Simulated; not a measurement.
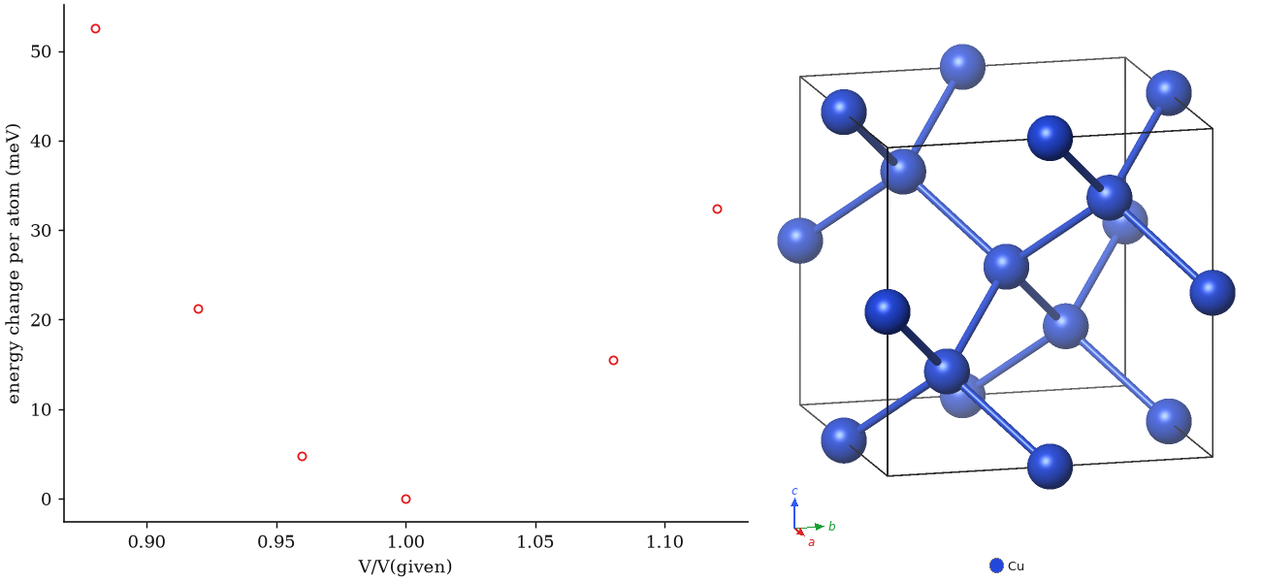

The plot gives the computed energy change per atom against V/V(given) for Cu, space group Fd-3m (No. 227). The conventional cell is drawn beside the plot.

The given structure:
```
CELL_PARAMETERS angstrom
0.00000 2.72250 2.72250
2.72250 0.00000 2.72250
2.72250 2.72250 0.00000
ATOMIC_POSITIONS crystal
Cu 0.12500 0.12500 0.12500
Cu 0.87500 0.87500 0.87500
```

Method: plane-wave DFT, scalar-relativistic PAW made under PBE with cores redone for the functional, no dispersion; the given relaxed cell is scaled uniformly, energy at zero smearing counts from the unscaled cell, pressure at the given Fermi-Dirac smearing is positive in compression. Level: RPBE, no spin polarisation.

```tsv
setting	value
wave cutoff	420 eV
smearing width	0.1 eV
k mesh	11×11×11
```

V(given) is 20.18 Å³/atom.

The point at V/V(given) 1.04 is left out of the plot. What does the calculation give there?

| V/V(given) | energy change per atom (meV) |
| --- | --- |
| 1.04 | 4.24 |

Run times: 7 timed runs behind this (RPBE equation of state; inputs of 2 atoms) needed 1.2 to 1.9 s of wall time each (median 1.4 s), on 2 threads of Intel Xeon Platinum 8375C (Ice Lake). The hosts were shared, and the program was a development build.
